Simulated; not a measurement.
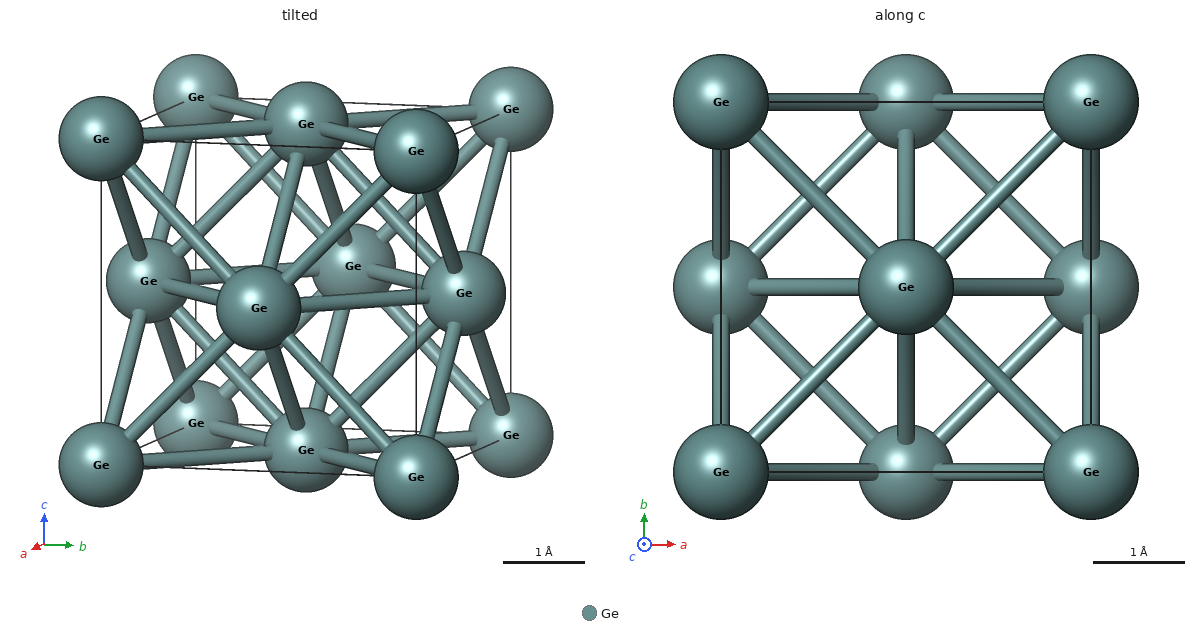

The crystal in a ball-and-stick representation, seen slightly off an axis and along the c axis. The wireframe shows the conventional unit cell.

Ge, space group Fm-3m (No. 225), a = 4.10 Å, b = 4.10 Å, c = 4.10 Å, α = 90.00°, β = 90.00°, γ = 90.00°.

Calculation details: DFT, PAW plane waves, r2SCAN, spin-orbit; a basis cut at 500 eV, k-points about 0.19 Å⁻¹ apart, Fermi-Dirac smearing of 0.1 eV, no moments seeded, so the run stays non-magnetic, spinor wavefunctions.

### Does it come out as a metal, or with a gap?

No gap: in this calculation bands cross the Fermi level.

### Would the cell expand or shrink if it could?

The computed pressure is 8.2 GPa (compressed: it would expand).

Shown is a generated cell, made by putting these elements into a known structure type (the compound may or may not exist in this form), as it stood before any relaxation. An electronic-structure calculation with the program was run on it.

At this level of theory the cell isn't at rest (compressed, at 8 GPa), so its distances can differ from those at equilibrium, the more so the softer the solid.

The run behind this took 11 s (wall time) on 2 threads (processor not recorded). The program was a development build.
